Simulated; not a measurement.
# Sr: 6 runs along one coordinate

System: Sr (P6₃/mmc, 4 atoms in the cell).
Method: DFT, PBEsol, plane waves (420 eV) with PAW, scalar-relativistic, no spin polarisation.

The 6 runs differ only in the geometry, by an even scaling of the cell at fixed fractional positions.

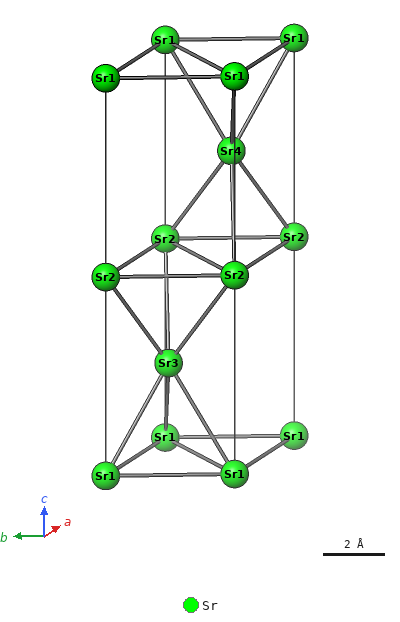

Figure 1. The structure of run 4 (ball-and-stick view of the cell of the calculation, seen at an oblique angle; atoms are numbered from 1 in the order of the input).

**Input of run 4**
```yaml
crystal:
  lattice:
    - [4.2501831064, 0.0, 0.0]
    - [-2.1250915532, 3.6807665409, 0.0]
    - [0.0, 0.0, 13.908307308]
  atoms:
    - { symbol: Sr, position: [1.0, 0.0, 1.0] }
    - { symbol: Sr, position: [1.0, 1.0, 0.5] }
    - { symbol: Sr, position: [0.3333333333, 0.6666666667, 0.25] }
    - { symbol: Sr, position: [0.6666666667, 0.3333333333, 0.75] }
hamiltonian:
  xc: pbesol
  pseudopotentials:
    kind: paw
    paw:
      Sr: "pseudopotentials/Sr.paw"
basis:
  ecutwfc: 420
  fft_grid_basis: typed
kpoints:
  mp_grid: { grid: [10, 10, 3], shift: [0, 0, 0] }
magnetization:
  spin_polarized: false
scf:
  occupations: { method: fermi_dirac, width: 0.1 }
  lower_state_search: "off"
output:
  stress: true
```

Run 3 differs from it as follows:
```diff
-    - [4.2501831064, 0.0, 0.0]
-    - [-2.1250915532, 3.6807665409, 0.0]
-    - [0.0, 0.0, 13.908307308]
+    - [4.1949796748, 0.0, 0.0]
+    - [-2.0974898374, 3.6329589668, 0.0]
+    - [0.0, 0.0, 13.7276594933]
```

**Results, with one run withheld**

```tsv
run	volume per atom (Å³)	free energy per atom, from the lowest run given (meV)	pressure (GPa)
1	46.027	30.98	1.90
2	48.119	11.17	1.16
3	52.303	?	?
4	54.395	0.00	−0.45
5	56.487	8.51	−0.84
6	58.579	21.65	−1.16
```

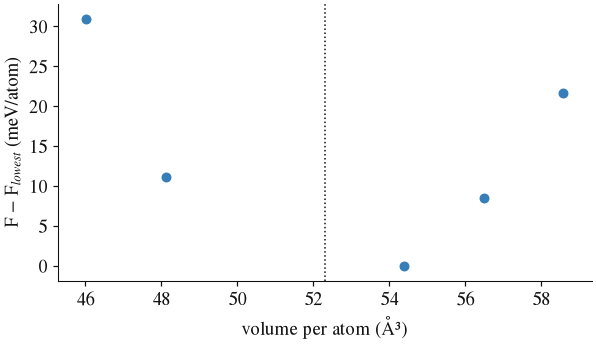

Figure 2. Free energy per atom of the runs given; the dotted line marks run 3.

What should run 3 give?

A cubic polynomial in V^(−2/3) (the Birch–Murnaghan form), fitted to the 5 runs given, misses them by under 0.01 meV per atom. With x = V^(−2/3) − 0.07147 Å⁻², it reads F = −3.0697 − 75.663 x + 8.8088e+05 x² − 5.5769e+06 x³ (meV per atom). At run 3 it gives −3.07 meV per atom, and the run itself gives −3.06. The slope of the fit gives a pressure −dF/dV of 0.00 GPa there, and the run prints 0.00 GPa. The fit has its minimum at 52.291 Å³ per atom, where V d²F/dV² gives 12.3 GPa. Cell shape and fractional positions are held, so this is the stiffness under even scaling; the relaxed bulk modulus wasn't computed.

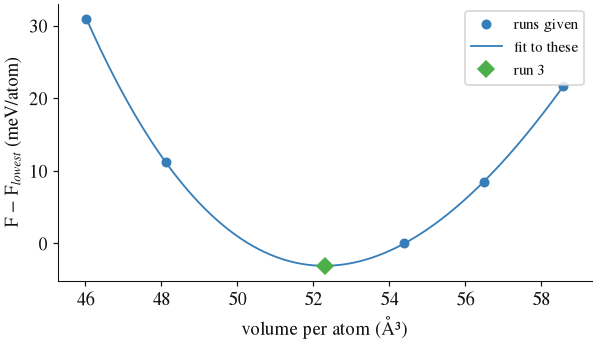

Figure 3. The fit and the withheld run.

**Output, shortened to warnings, some set-up lines, iterations and results (run 3)**
```
Warning: [file] the record states the generating functional pbe (its physics header spells it `PBE`), which answers neither for hamiltonian.xc's functional nor for the pbesol family's — results may be inconsistent (PPs are generated against a specific XC)
Basis set: ecut = 420 eV, 4023 PW (Γ)
Symmetry: 24 space group operations
k-points: 28 of 300
Initial density: superposition of atomic densities (neutral atoms: chi_scale 0, normalization atom), corrected by the library's trained network
[...]
SCF iter   1: F=—  HF=-13968.930056 eV  |F-HF|=—  |Δ(HF+E_count)|=         —  Δρ=1.53e-3  dr2=6.21e-3  ethr=1.77e-3  ⟨swp⟩=10.1  Hψ=8131  notcnv=0
SCF iter   2: F=—  HF=-13968.931146 eV  |F-HF|=—  |Δ(HF+E_count)|=   1.09e-3  Δρ=8.29e-4  dr2=2.75e-3  ethr=1.55e-5  ⟨swp⟩=2.9  Hψ=1521  notcnv=0
SCF iter   3: F=—  HF=-13968.930731 eV  |F-HF|=—  |Δ(HF+E_count)|=   4.15e-4  Δρ=2.04e-4  dr2=1.68e-4  ethr=6.88e-6  ⟨swp⟩=1.8  Hψ=831  notcnv=0
SCF iter   4: F=—  HF=-13968.930675 eV  |F-HF|=—  |Δ(HF+E_count)|=   5.67e-5  Δρ=4.54e-5  dr2=4.06e-6  ethr=4.21e-7  ⟨swp⟩=2.0  Hψ=920  notcnv=0
SCF iter   5: F=—  HF=-13968.930443 eV  |F-HF|=—  |Δ(HF+E_count)|=   2.31e-4  Δρ=9.83e-6  dr2=2.44e-7  ethr=1.01e-8  ⟨swp⟩=2.6  Hψ=1425  notcnv=0
SCF iter   6: F=-13968.930443 eV  HF=-13968.930443 eV  |F-HF|=1.74e-9  |Δ(HF+E_count)|=   7.18e-8  Δρ=2.15e-6  dr2=1.69e-8  ethr=2.50e-10  ⟨swp⟩=4.6  Hψ=2729  notcnv=0
SCF 1 converged in 6 iterations: F = -13968.930443 eV  dr2 = 1.69e-8
SCF converged after 6 iterations
Free energy (F): -13968.930443 eV
Harris-Foulkes:  -13968.930443 eV  (|F-HF|=1.74e-9)
Internal energy: -13968.755532 eV  (E = F + TS)
E sigma→0 (E₀):  -13968.842988 eV
Entropy (-TS):   -0.174911 eV (-43.728 meV/atom)
Fermi energy:    5.322814 eV
--- Per-component energies (eV) ---
  E_band       = -529.526638
  E_kinetic    = 967.131480
  E_local      = -3033.661130  (includes V_loc(G=0)·N_el)
  E_nonlocal   = 817.273085
  E_hartree    = 760.810813
  E_xc         = -678.347306
  E_vxc        = -635.015331  (∫ρ·V_xc dr)
  E_paw        = -10578.316945  (= ΣΔE_a)
  E_vpaw       = -166.880838  (= ΣTr[D̂ρ^β])
  E_aug_tail   = -0.000006  (compensation charges beyond the density's cutoff)
  E_ewald      = -2224.182913
  E_core_change = 0.537390  (= ΣΔE_core)
  E_smearing   = -0.174911  (= −TS)
  E_closure    = -0.000000  (closes the sum)
  Σ components = -13968.930443   (vs F -13968.930443, Δ=0.00e0)
--- Stress (GPa, compression-positive) ---
       -0.016258       0.000000       0.000000
        0.000000      -0.016258       0.000000
        0.000000       0.000000       0.024260
  P = ⅓ Tr σ = -0.0028 GPa (-0.028 kbar)
```

Warnings of the run: the PAW datasets were made with another functional.

Run times: 6 timed runs behind this (PBEsol equation of state; inputs of 4 atoms) took 1.8 to 2.4 s of wall time each (median 2.2 s), on 2 threads of Intel Xeon 6975P-C (Granite Rapids). The hosts were shared, and the program was a development build.
